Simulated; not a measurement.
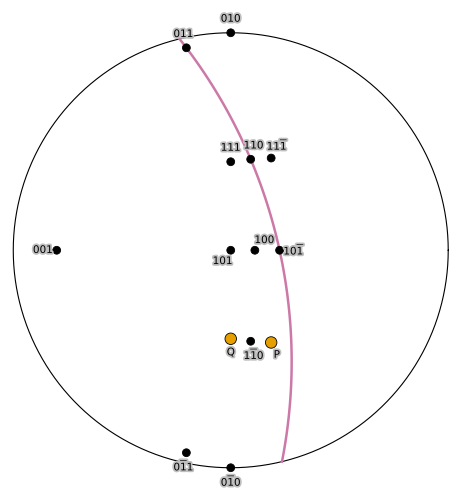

For ZrGeSe, the end point of a relaxation with DFT, PAW plane waves, r2scan, spin-orbit; the starting structure was generated, so it need not be a known form of this composition: stereographic projection of plane normals (upper hemisphere) centred on (1 0 1). All values are computed from the atomic coordinates in the standard setting (tolerance 0.002 Å).

a = 3.737 Å, b = 3.737 Å, c = 16.640 Å, α = 90.00°, β = 90.00°, γ = 90.00°.

**Index the poles marked P, Q.**

P is (1 −1 −1), 49.7° from the centre; Q is (1 −1 1), 44.3° from the centre.

**Which zone does the coloured great circle trace?**

The zone [1 −1 1]: its poles satisfy h − k + l = 0.

**What is the angle between the normals of (1 0 0) and (1 −1 −1), and what are their d_hkl = 1/|g|?**

45.7°; d = 3.737 Å and 2.610 Å.

Timing: the run behind this (6 atoms in its input) took 10 min of wall time on 2 threads of Arm Neoverse V1. The host was shared with other jobs. The program was a development build.
